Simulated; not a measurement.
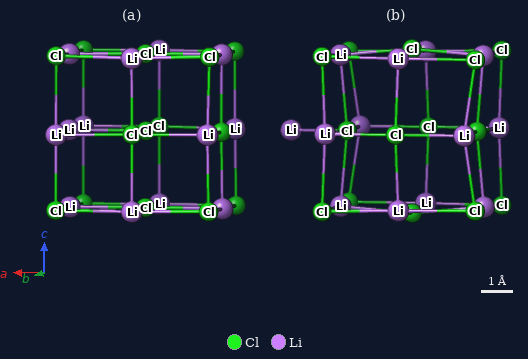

The structure of a defect cell of composition Cl32Li32 before (left) and after (right) a relaxation, at one scale.

Style: ball-and-stick. Shown: the atoms within 5.0 Å of the atom that moves most (axes of the cell of the calculation (origin shifted)), from a free direction.

Method: DFT, PBEsol, PAW, plane waves. (plane-wave cutoff 420 eV; k-point mesh 1 × 1 × 1; mesh shifted by (0.25, 0.25, 0.25); no spin polarisation; atoms relaxed in a fixed cell; force threshold 0.03 eV/Å; at most 80 steps)

Q: Summarise the run.

A: The atom that moves furthest is a Cl atom (2.09 Å along +a). Largest moves by element: Cl 2.09 Å, Li 1.70 Å. The cell doesn't change. Some distances before and after: Cl–Cl 2.520 → 4.335 Å, Li–Li 2.554 → 3.673 Å, Cl–Li 3.594 → 2.511 Å, Cl–Li 3.579 → 2.497 Å. New near contacts form: Cl–Li (3.55 → 2.68 Å), Cl–Li (3.58 → 2.50 Å), Cl–Li (3.59 → 2.51 Å). Over 16 geometry steps the energy falls by 8.984 eV per cell of the calculation. The largest force component goes from 3.9 to 0.007 eV/Å.

Run time: the PBEsol relaxation behind this (64 atoms in its input) took 1.9 min on 7 threads of Arm Neoverse V2. The command was `dft run in.yaml --threads 7 --pin off --max-ram 13300MiB --runs-dir r --events-out ev --progress --plain`. The host was shared, so the time is rough. The program was a development build.
